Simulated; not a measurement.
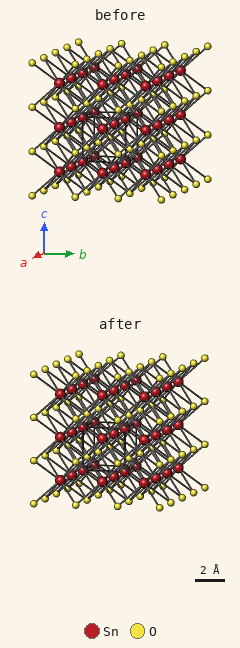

The structure of crystalline SnO (built on the CsCl type) before (top) and after (bottom) a relaxation, at one scale.

A ball-and-stick model of the cell of the calculation, repeated 3 × 2 × 2 with one cell outlined, seen slightly off an axis.

Computed with an electronic-structure code, DFT, LDA, plane waves, PAW.

Input file:
```yaml
crystal:
  lattice:
    - [3.1313621989, 0.0, 0.0]
    - [0.0, 3.1313621989, 0.0]
    - [0.0, 0.0, 3.1313621989]
  atoms:
    - { symbol: Sn, position: [0.0, 0.0, 0.0] }
    - { symbol: O, position: [0.5, 0.5, 0.5] }
kpoints:
  mp_grid: { grid: [8, 8, 8] }
hamiltonian:
  xc: lda
scf:
  occupations: { method: fermi_dirac, width: 0.02 }
relax:
  f_tol: 0.005
  cell: {}
```

**Summarise the run.**

The atoms keep their places relative to the cell (all moves are under 0.005 Å). The volume changes by −7.5 %, with a = b = c 3.131 → 3.051 Å (−2.6 %). Some distances before and after: Sn1–O2 2.712 → 2.642 Å. The space group stays Pm-3m (No. 221). After 5 accepted moves (7 points after the start) the energy has fallen by 31.3 meV per atom. All forces vanish by symmetry, so only the cell relaxes. Pressure: −8.10 GPa at the start and −0.01 GPa at the end. At 2 points the geometry stayed and the basis and grid were re-selected for the new cell (energy shift of 3.0 meV per atom at most each time). The run took roughly 8 core-seconds on a shared host.
